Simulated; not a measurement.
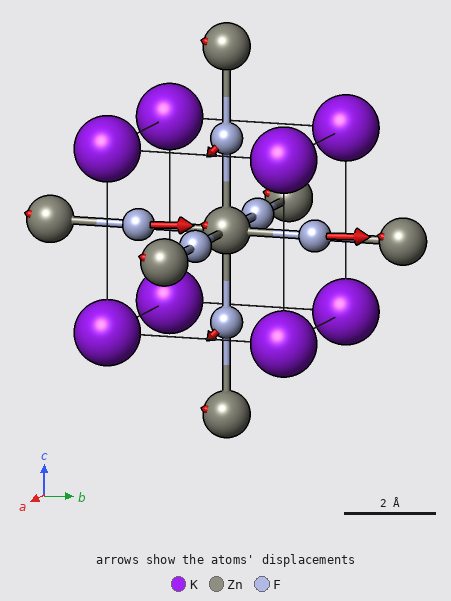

One vibrational mode of solid KZnF3 (a generated structure) at the zone centre. Displacements are drawn as red arrows; their common scale and sign are arbitrary. Style: ball-and-stick. Shown: the cell of the calculation, slightly off an axis. Only the shorter bonds are drawn.

Method: DFT PBE, scalar-relativistic, plane waves, PAW. Set-up: plane-wave cutoff 420 eV; k-point mesh 6 × 6 × 6; occupations fixed; no spin polarisation.

Frequencies are those without the non-analytic (LO–TO) term.

Q: Give the symmetry, activity and frequency of this mode.

A: This is the T₁u mode (triply degenerate; one member of the set is drawn) at 376 cm⁻¹, the highest optical level, infrared-active by symmetry. The K atoms stay at rest; it stretches the shortest F–Zn bonds (2.06 Å); the kinetic energy is shared as F 93 %, Zn 7 %. Its infrared intensity is 9.1 (D/Å)²/amu for the set.

The PBE phonon run behind this took 10 min of wall time on one thread of Intel Xeon at 2.5 GHz (Skylake/Cascade Lake), with a peak memory of 0.89 GiB. The host was shared with other jobs. The program was a development build.
